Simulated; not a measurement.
**GaN: band-structure calculation**

The run: band-structure calculation of GaN (P6₃mc, 4 atoms in the cell). Method and program: DFT, PBE, plane waves, PAW, no spin polarisation.

The structure was built on a prototype by a generator. The geometry comes from this level: r2SCAN (a point of a series of strains).

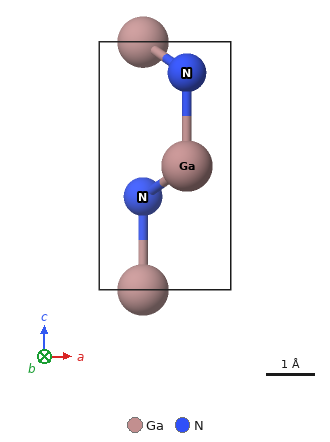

*The structure (ball-and-stick view of the cell of the calculation, along the b axis).*

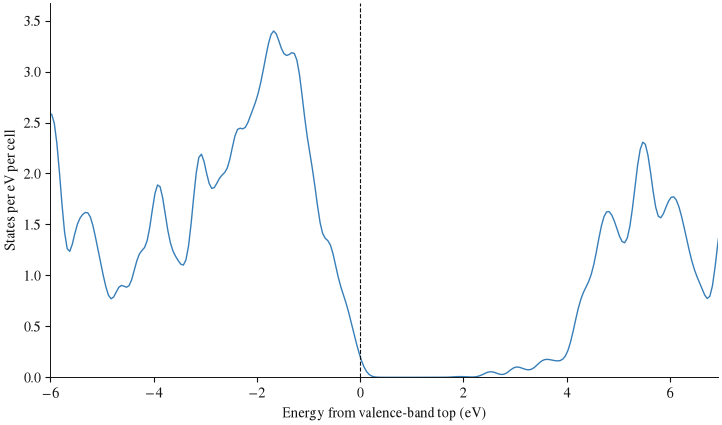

*Density of states (the curve is built from the levels of the k mesh with Gaussians 0.3 eV wide, which also blur the band edges), with energies from the valence-band top.*

There is a gap of 1.93 eV on the k-point mesh. Small ripples come from the finite k-point mesh.

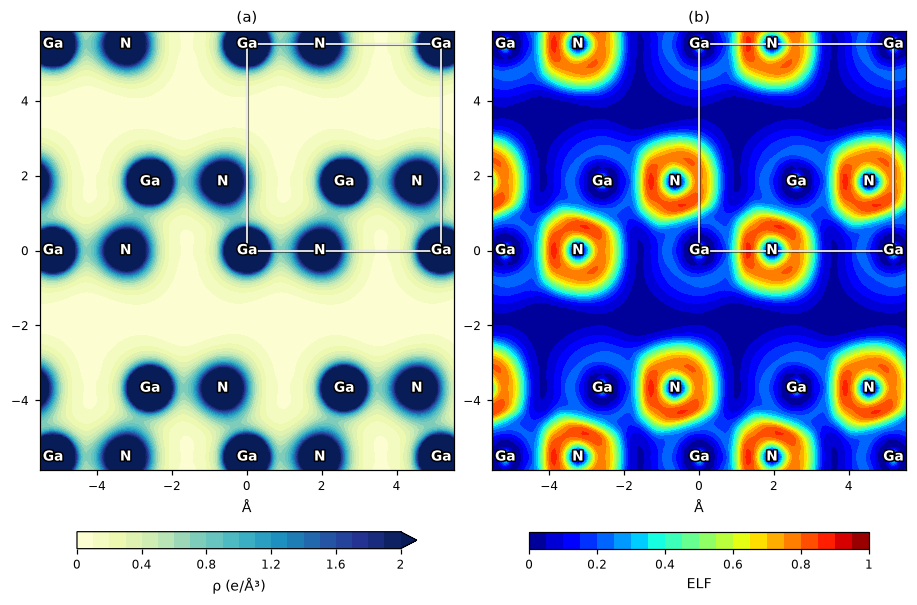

*(a) valence pseudo-density; (b) ELF on the (110) plane of the conventional cell.*

Ga–N (1.95 Å): the density is about 0.75 e/Å³ at the midpoint; the ELF is about 0.45 at the midpoint. Away from the nuclei the density in this plane falls to 0.03 e/Å³ at its lowest. The plotted fields are those of the smooth pseudo-waves, so they aren't physical inside the PAW spheres.

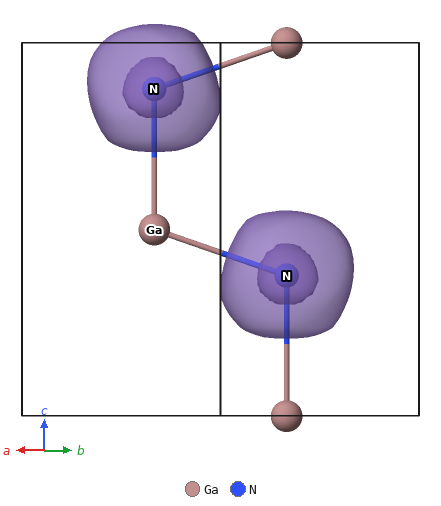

*Isosurface of the ELF at 0.65 (purple), seen along [110]. Core shells and regions of very low density are left out. Sticks mark near contacts. The outline is the cell set on symmetry axes.*

Values along some short contacts: Ga–N (1.95 Å): the ELF is about 0.45 at the midpoint.

The input that produced these results follows, with the program's output.

Input file:
```yaml
crystal:
  lattice:
    - [3.1831493761, 0.0, 0.0]
    - [-1.591574688, 2.7566882238, 0.0]
    - [0.0, 0.0, 5.1836252293]
  atoms:
    - { symbol: Ga, position: [0.3333333333, 0.6666666667, -0.0008868111] }
    - { symbol: Ga, position: [0.6666666667, 0.3333333333, 0.4991131889] }
    - { symbol: "N", position: [0.3333333333, 0.6666666667, 0.3758868111] }
    - { symbol: "N", position: [0.6666666667, 0.3333333333, 0.8758868111] }
kpoints:
  mp_grid: { grid: [12, 12, 6] }
  band_path:
    path:
      - [0.0, 0.0, 0.0]
      - [0.5, 0.0, 0.0]
      - [0.3333333333, 0.3333333333, 0.0]
      - [0.0, 0.0, 0.5]
      - [0.5, 0.0, 0.5]
      - [0.3333333333, 0.3333333333, 0.5]
    npoints: 1
hamiltonian:
  xc: pbe
scf:
  occupations: { method: fermi_dirac, width: 0.02 }
  n_extra_bands: 5
output:
  forces: true
  stress: true
  eigenvalues: true
  write_density: true
  write_potential: true
  elf: true
  volumetric_format: npy
```

Launch command:
```bash
dft run input.yaml --threads 2 --pin off --max-ram 20275MiB --backend cpu --events-out ev --progress --plain --runs-dir out
```

Output:
```
scf.n_extra_bands = 5 over 18 filled bands (N_el = 36.0): the run solves 23 bands
Engine: dft, x86_64-unknown-linux-gnu
Pseudopotentials: kind: paw
Pseudopotential: Ga, paw, valence charge 13, recommended cutoff 420 eV (normal), Ga.paw
Pseudopotential: N, paw, valence charge 5, recommended cutoff 420 eV (normal), N.paw
Functional definition: PBE
  parameter kappa = 0.804
  parameter beta = 0.06672455060314922
  exchange = pbe_x(kappa = kappa, mu = beta*pi^2/3)
  correlation = pbe_c(beta = beta)
Crystal: 4 atoms, lattice volume = 45.486 Å³
Basis set: ecut = 420 eV, 893 PW (Γ), exchange–correlation on 48×48×72 points (8 copies of the dense FFT grid, shifted against one another)
Bands: 23, of which v1, the nominal top of the filled ones, is band 18 counted from 1 (17 counted from 0)
Symmetry: 12 space group operations
Space group: P63mc (ITA 186), of the structure as read, at distance tolerance 3.6e-5 Å
k-points: 76 of 864 (time reversal used)
Non-local potential: Ga, projectors of the file, l = 0: 2, l = 1: 2, l = 2: 3, l = 3: 1
Non-local potential: N, projectors of the file, l = 0: 2, l = 1: 2, l = 2: 1
PAW form: soft (Blöchl's): semilocal exchange-correlation on the pseudo side does not see the compensation charge
PAW one-centre angular grid: Ga, 590 points (default); XC on 64 Gauss nodes
PAW one-centre angular grid: N, 110 points (default); XC on 64 Gauss nodes
Initial density: superposition of atomic densities (neutral atoms: chi_scale 0, normalization atom), corrected by the library's trained network
Initial wavefunctions: pseudopotential atomic-orbital guess
Functional: x = pbe(κ = 0.804, μ = 0.2195149727645171), c = pbe(β = 0.06672455060314922)
SCF iter   1: F=—  HF=-8335.807654 eV  |F-HF|=—  |Δ(HF+E_count)|=         —  Δρ=8.52e-4  dr2=1.94e-4  ethr=1.77e-3  ⟨swp⟩=5.3  Hψ=7210  notcnv=0
preconditioner: auto → Resta (q_TF=auto, 2.624 Å⁻¹)  ε∞=4.7  [insulator: Δε(μ)=1.927 eV  Ē_g=17.235 eV  σ=0.020 eV  W_gap=1.00  n_scr=22 (ndim 8)  ℏωp=33.0 eV  f_vac=0.009  D(μ)=0.00/eV (n_scr^D=0)  ε∞_Penn≈4.7]
SCF iter   2: F=—  HF=-8335.808259 eV  |F-HF|=—  |Δ(HF+E_count)|=   6.05e-4  Δρ=3.98e-4  dr2=2.61e-5  ethr=5.39e-7  ⟨swp⟩=2.1  Hψ=3835  notcnv=0  defer=12
SCF iter   3: F=—  HF=-8335.808371 eV  |F-HF|=—  |Δ(HF+E_count)|=   1.12e-4  Δρ=1.88e-4  dr2=7.11e-6  ethr=7.25e-8  ⟨swp⟩=2.0  Hψ=2903  notcnv=0  defer=13
SCF iter   4: F=—  HF=-8335.808400 eV  |F-HF|=—  |Δ(HF+E_count)|=   2.86e-5  Δρ=5.42e-5  dr2=9.44e-7  ethr=1.97e-8  ⟨swp⟩=2.0  Hψ=3011  notcnv=0  defer=14
iter 5 did not close the SCF: its close was put off for the readings that it lacked (scf_convergence_deferred on its scf_iter line)
SCF iter   5: F=-8335.808402 eV  HF=-8335.808402 eV  |F-HF|=2.45e-7  |Δ(HF+E_count)|=   2.42e-6  Δρ=1.88e-5  dr2=9.60e-8  ethr=2.62e-9  ⟨swp⟩=2.0  Hψ=3036  notcnv=0  defer=14
SCF iter   6: F=-8335.808402 eV  HF=-8335.808402 eV  |F-HF|=4.13e-9  |Δ(HF+E_count)|=   2.64e-7  Δρ=3.86e-6  dr2=5.98e-9  ethr=2.67e-10  ⟨swp⟩=7.4  Hψ=10931  notcnv=0
SCF 1 converged in 6 iterations: F = -8335.808402 eV  dr2 = 5.98e-9
  greatest PAW one-centre occupation: 0.995 electrons in one spin orbital (limit 2), on the Ga atom at site 0 (counted from 0), in its partial waves of l = 2
NSCF: frozen V_eff on 6 k-points
SCF converged after 6 iterations
Free energy (F): -8335.808402 eV
Harris-Foulkes:  -8335.808402 eV  (|F-HF|=4.13e-9)
Internal energy: -8335.808402 eV  (E = F + TS)
E sigma→0 (E₀):  -8335.808402 eV
Fermi energy:    10.738888 eV
--- Per-component energies (eV) ---
  E_band       = -7.963175
  E_kinetic    = 494.944992
  E_local      = -3897.409000  (includes V_loc(G=0)·N_el)
  E_nonlocal   = 948.866970
  E_hartree    = 1794.524733
  E_xc         = -257.813439
  E_vxc        = -268.572369  (∫ρ·V_xc dr)
  E_paw        = -4240.790402  (= ΣΔE_a)
  E_vpaw       = -874.843672  (= ΣTr[D̂ρ^β])
  E_aug_tail   = 0.000124  (compensation charges beyond the density's cutoff)
  E_ewald      = -3178.132380
  E_smearing   = -0.000000  (= −TS)
  E_closure    = -0.000000  (closes the sum)
  Σ components = -8335.808402   (vs F -8335.808402, Δ=0.00e0)
--- Forces (eV/Å), atoms counted from 1 ---
  atom   1  Ga     0.00000000     0.00000000     0.00468186
  atom   2  Ga    -0.00000000     0.00000000     0.00468186
  atom   3  N      0.00000000     0.00000000    -0.00469350
  atom   4  N      0.00000000    -0.00000000    -0.00469350
  max |Σ_I F_I| component: 2.33e-5 eV/Å
--- Stress (GPa, compression-positive) ---
        6.179101       0.000000      -0.000000
        0.000000       6.179101       0.000000
       -0.000000       0.000000       6.261012
  P = ⅓ Tr σ = 6.2064 GPa (62.064 kbar)
--- Band table (eV; the first three rows and the last of 76) ---
  k-point 0: bands = ["-6.2515", "-5.3393", "-3.7263", "-3.7113", "-3.7113", "-3.6498", "-3.6498", "-3.4568", "-3.4568", "-3.3583", "-3.3583", "-2.1078", "2.6872", "8.7257", "8.7257", "9.7241", "9.7625", "9.7625", "11.6964", "14.0432", "18.9789", "19.6882", "19.6882"]
  k-point 1: bands = ["-6.1707", "-5.3702", "-3.7099", "-3.7099", "-3.7033", "-3.6564", "-3.6564", "-3.4477", "-3.4477", "-3.3627", "-3.3627", "-2.3888", "3.1934", "8.7914", "8.7914", "8.9149", "9.6901", "9.6901", "12.3785", "14.0977", "18.7857", "19.7199", "19.7199"]
  k-point 2: bands = ["-5.9560", "-5.4800", "-3.7037", "-3.7037", "-3.6726", "-3.6726", "-3.6092", "-3.4251", "-3.4251", "-3.3762", "-3.3762", "-2.9324", "4.4057", "7.4763", "8.9749", "8.9749", "9.4934", "9.4934", "13.3761", "14.1852", "18.3855", "18.8225", "19.8667"]
  k-point 75: bands = ["-5.1680", "-5.1680", "-3.5910", "-3.5910", "-3.5748", "-3.5748", "-3.4361", "-3.4361", "-3.4120", "-3.4120", "-1.6631", "-1.6631", "3.5878", "3.5878", "5.5545", "5.5545", "8.2828", "8.2828", "16.2021", "16.2021", "17.0996", "17.0996", "18.8375"]
```

File bands.tsv:
```
# k_distance	band_0	band_1	band_2	band_3	band_4	band_5	band_6	band_7	band_8	band_9	band_10	band_11	band_12	band_13	band_14	band_15	band_16	band_17	band_18	band_19	band_20	band_21	band_22
# fermi_ev = 10.738888
# lock_threshold_ev = 1e-6
# [0, 0, 0] at k_distance = 0.000000
# [0.5, 0, 0] at k_distance = 1.139626
# [0.3333333333, 0.3333333333, 0] at k_distance = 1.797589
# [0, 0, 0.5] at k_distance = 3.246372
# [0.5, 0, 0.5] at k_distance = 4.385997
# [0.3333333333, 0.3333333333, 0.5] at k_distance = 5.043961
# levels_relative_to = fermi_ev
# free_energy_ev = -8335.808402
# largest_residual_norms_ev = 1.776e-4 6.089e-4 4.598e-4 5.131e-4 5.466e-4 5.661e-4 4.977e-4 5.957e-4 5.982e-4 5.272e-4 4.260e-4 5.689e-4 2.219e-4 2.556e-4 3.220e-4 6.627e-4 4.390e-4 5.090e-4 8.835e-4 9.470e-4 8.002e-4 6.162e-4 6.141e-4
0.000000	-16.990381	-16.078151	-14.465141	-14.450227	-14.450227	-14.388703	-14.388703	-14.195693	-14.195693	-14.097206	-14.097206	-12.846639	-8.051644	-2.013217	-2.013217	-1.014826	-0.976338	-0.976338	0.957547	3.304328	8.240038	8.949313	8.949313
1.139626	-16.087972	-15.912651	-14.400973	-14.375791	-14.277711	-14.237070	-14.191449	-14.181566	-14.105690	-14.070930	-12.953108	-12.416161	-7.446513	-6.278445	-5.190448	-3.730122	-3.185002	-1.978756	4.104528	4.608701	5.087178	7.649377	9.397706
1.797589	-15.952687	-15.952687	-14.451821	-14.242757	-14.242757	-14.226143	-14.211156	-14.211156	-14.163486	-14.117735	-12.414246	-12.414246	-6.331236	-6.331236	-6.276771	-3.962593	-3.962593	-3.708498	4.198297	6.855726	6.855726	7.458004	8.885531
3.246372	-16.429092	-16.429092	-14.429432	-14.429432	-14.429432	-14.429432	-14.137280	-14.137280	-14.137280	-14.137280	-14.111206	-14.111206	-4.825115	-4.825115	-1.507879	-1.507879	-1.507879	-1.507879	3.295259	3.295259	7.518767	7.518767	9.461936
4.385997	-15.948740	-15.948740	-14.402079	-14.402079	-14.277785	-14.277785	-14.165030	-14.165030	-14.098082	-14.098082	-12.726518	-12.726518	-7.592134	-7.592134	-2.926388	-2.926388	-2.874073	-2.874073	3.445440	3.445440	6.816267	6.816267	9.012382
5.043961	-15.906846	-15.906846	-14.329849	-14.329849	-14.313661	-14.313661	-14.174944	-14.174944	-14.150883	-14.150883	-12.401977	-12.401977	-7.151103	-7.151103	-5.184422	-5.184422	-2.456138	-2.456138	5.463216	5.463216	6.360740	6.360740	8.098623
```

File rho_z.tsv:
```
# z_ang	rho[e/angstrom^3]
# format = dft-planar-average/11
# lattice	3.183149376	-0.000000000	0.000000000
# lattice	-1.591574688	2.756688224	0.000000000
# lattice	0.000000000	0.000000000	5.183625229
# sites	4
# site	31	0.000000000	1.837792149	-0.004596896
# site	31	1.591574688	0.918896075	2.587215718
# site	7	0.000000000	1.837792149	1.948456357
# site	7	1.591574688	0.918896075	4.540268972
0.000000	2.188881e0
0.143990	1.742826e0
0.287979	1.017939e0
0.431969	5.139649e-1
0.575958	2.858615e-1
0.719948	1.988576e-1
0.863938	1.701172e-1
1.007927	1.746568e-1
1.151917	2.070985e-1
1.295906	2.700886e-1
1.439896	3.680435e-1
1.583885	4.954968e-1
1.727875	6.251159e-1
1.871865	7.366882e-1
2.015854	8.448206e-1
2.159844	1.025691e0
2.303833	1.415185e0
2.447823	1.964793e0
2.591813	2.188881e0
2.735802	1.742826e0
2.879792	1.017939e0
3.023781	5.139649e-1
3.167771	2.858615e-1
3.311761	1.988576e-1
3.455750	1.701172e-1
3.599740	1.746568e-1
3.743729	2.070985e-1
3.887719	2.700886e-1
4.031709	3.680435e-1
4.175698	4.954968e-1
4.319688	6.251159e-1
4.463677	7.366882e-1
4.607667	8.448206e-1
4.751656	1.025691e0
4.895646	1.415185e0
5.039636	1.964793e0
```

File v_z.tsv:
```
# z_ang	v_es[eV]	v_tot[eV]
# format = dft-planar-average/11
# xc	pbe
# density_cutoff_ev	1680
# datasets	Ga=:simpson_from_first_knot:soft	N=:simpson_from_first_knot:soft
# lattice	3.183149376	-0.000000000	0.000000000
# lattice	-1.591574688	2.756688224	0.000000000
# lattice	0.000000000	0.000000000	5.183625229
# sites	4
# site	31	0.000000000	1.837792149	-0.004596896
# site	31	1.591574688	0.918896075	2.587215718
# site	7	0.000000000	1.837792149	1.948456357
# site	7	1.591574688	0.918896075	4.540268972
0.000000	2.766250e0	-1.016073e1
0.143990	3.688245e0	-8.489855e0
0.287979	4.405049e0	-6.875634e0
0.431969	5.393013e0	-4.850881e0
0.575958	6.752190e0	-2.418357e0
0.719948	8.458002e0	8.339124e-2
0.863938	1.018467e1	1.990856e0
1.007927	1.137281e1	3.113556e0
1.151917	1.180814e1	3.313472e0
1.295906	1.123559e1	2.070607e0
1.439896	9.389455e0	-6.567814e-1
1.583885	6.659445e0	-4.306859e0
1.727875	3.527165e0	-8.301206e0
1.871865	7.505794e-1	-1.182614e1
2.015854	-8.790749e-1	-1.406752e1
2.159844	-1.095714e0	-1.469751e1
2.303833	-1.599179e-1	-1.386427e1
2.447823	1.338198e0	-1.213024e1
2.591813	2.766250e0	-1.016073e1
2.735802	3.688245e0	-8.489855e0
2.879792	4.405049e0	-6.875634e0
3.023781	5.393013e0	-4.850881e0
3.167771	6.752190e0	-2.418357e0
3.311761	8.458002e0	8.339124e-2
3.455750	1.018467e1	1.990856e0
3.599740	1.137281e1	3.113556e0
3.743729	1.180814e1	3.313472e0
3.887719	1.123559e1	2.070607e0
4.031709	9.389455e0	-6.567814e-1
4.175698	6.659445e0	-4.306859e0
4.319688	3.527165e0	-8.301206e0
4.463677	7.505794e-1	-1.182614e1
4.607667	-8.790749e-1	-1.406752e1
4.751656	-1.095714e0	-1.469751e1
4.895646	-1.599179e-1	-1.386427e1
5.039636	1.338198e0	-1.213024e1
```

Key numbers:

- outcome: converged
- space group (tolerance 0.01 Å): P6₃mc (186)
- electrons treated: 36
- free energy: −8335.8084 eV
- Fermi energy: 10.739 eV
- gap on the k-point mesh: 1.93 eV
- pressure: 6.21 GPa
- largest force (length of the vector): 0.005 eV/Å
- hardware: 2 threads of AMD EPYC (Zen 3), 144 GiB of memory available, shared host
- wall time: 3.1 s (CPU time 5.7 s)
- peak memory: 0.59 GiB

Notes:

The cell is under a pressure of 6.2 GPa at this level, so it is not at its volume of zero pressure.
